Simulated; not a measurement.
```yaml
crystal:
  lattice:
    - [3.89692, 0.00000, 0.00000]
    - [-1.94846, 3.37484, 0.00000]
    - [0.00000, 0.00000, 9.54211]
  atoms:
    - { symbol: Si, position: [0.00000, 0.00000, 0.87707] }
    - { symbol: Si, position: [0.66667, 0.33333, 0.53980] }
    - { symbol: Ge, position: [0.33333, 0.66667, 0.20802] }
    - { symbol: Ge, position: [0.66667, 0.33333, 0.79198] }
    - { symbol: Si, position: [0.33333, 0.66667, 0.46020] }
    - { symbol: Si, position: [0.00000, 0.00000, 0.12293] }
```

Space group P-3m1; started from the ordered alloy on diamond lattice prototype, which need not be the ambient phase.

All numbers below come from an electronic-structure code, DFT, r2SCAN, plane waves, PAW.

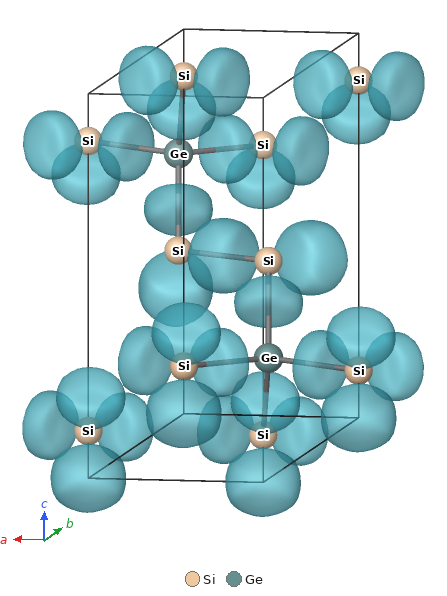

Si₂Ge. Isosurface of the electron localisation function at 0.7 (cyan), seen at an oblique angle. Only the valence region is drawn (cores and ρ < 0.01 e/Å³ removed). Sticks mark near contacts.

Core electrons are frozen (PAW), and the valence fields are smoothed inside the atomic spheres.

> What do the ELF domains correspond to?

At this value the surface marks out eight regions between bonded Ge–Si atoms (shared pairs) and four regions between bonded Si–Si atoms (shared pairs), counted in one cell of 6 atoms. Regions shared between cells count once. Profiles from the grid: Si–Si (2.35 Å): the ELF peaks at about 0.95 between the atoms; localised, covalent bonding. Si–Ge (2.39 Å): the ELF peaks at about 0.95 between the atoms; localised, covalent bonding.

> Metal or insulator at this level of theory?

It is gapped, with a Kohn–Sham gap of 0.74 eV at the computed k-points (the band edges may lie off the mesh, which would make the gap smaller).

The r2SCAN single point behind this (6 atoms in its input) took 3.1 s of wall time on 4 threads of AMD EPYC 9R45 (Zen 5), with a peak memory of 0.85 GiB. Launch command: `dft run input.yaml --threads 4 --pin off --max-ram 6451MiB --backend cpu --events-out ev --progress --plain --runs-dir out`. The host was shared, and the program was a development build.
